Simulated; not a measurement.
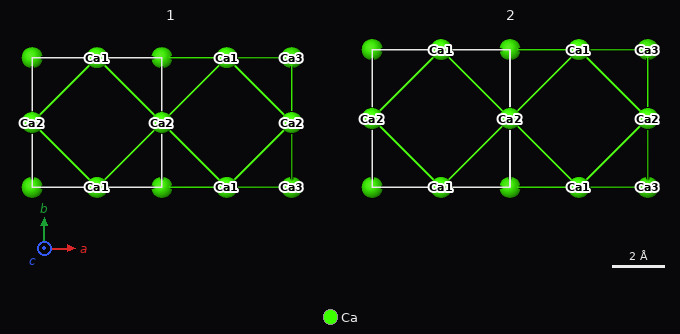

Two geometries of solid Ca (a generated structure, set up in Pm-3m) (coarse preliminary run), drawn at one scale. One is the start of a relaxation, the other its converged end. The picture is a ball-and-stick view of the cell of the calculation, repeated 2 × 1 × 1 with one cell outlined, seen along the c axis.

Computed with DFT PBE, scalar-relativistic, plane waves, PAW. Settings: plane-wave cutoff 420 eV; k-point mesh 4 × 4 × 4; occupations gaussian; smearing width 0.1 eV; no spin polarisation; cell and atoms relaxed; force threshold 0.04 eV/Å; at most 70 steps.

Question: Which of the two is the end point?

Answer: Structure 2 is the relaxed one. After 2 accepted moves (3 points after the start) the energy has fallen by 77.9 meV per atom. All forces vanish by symmetry, so only the cell relaxes. The pressure goes from 3.14 to 0.21 GPa. At 1 point the geometry stayed and the basis and grid were re-selected for the new cell (energy shift of 0.3 meV per atom at most each time). No atom moves by more than 0.005 Å relative to the cell. The drawn cell changes as follows: a = b = c 5.004 → 5.316 Å (+6.2 %); the volume changes by +19.8 %. Some distances before and after: Ca1–Ca2 3.539 → 3.759 Å. The space group stays Pm-3m (No. 221).

Timing: the PBE cell relaxation behind this (3 atoms in its input) needed 6.8 s of wall time on one thread of Arm Neoverse V1, with a peak memory of 0.33 GiB. The command was `dft run input.yaml --threads 1 --pin off --max-ram 2048MiB --backend cpu --events-out ev --progress --plain --runs-dir out`. The host was shared, and the program was a development build.
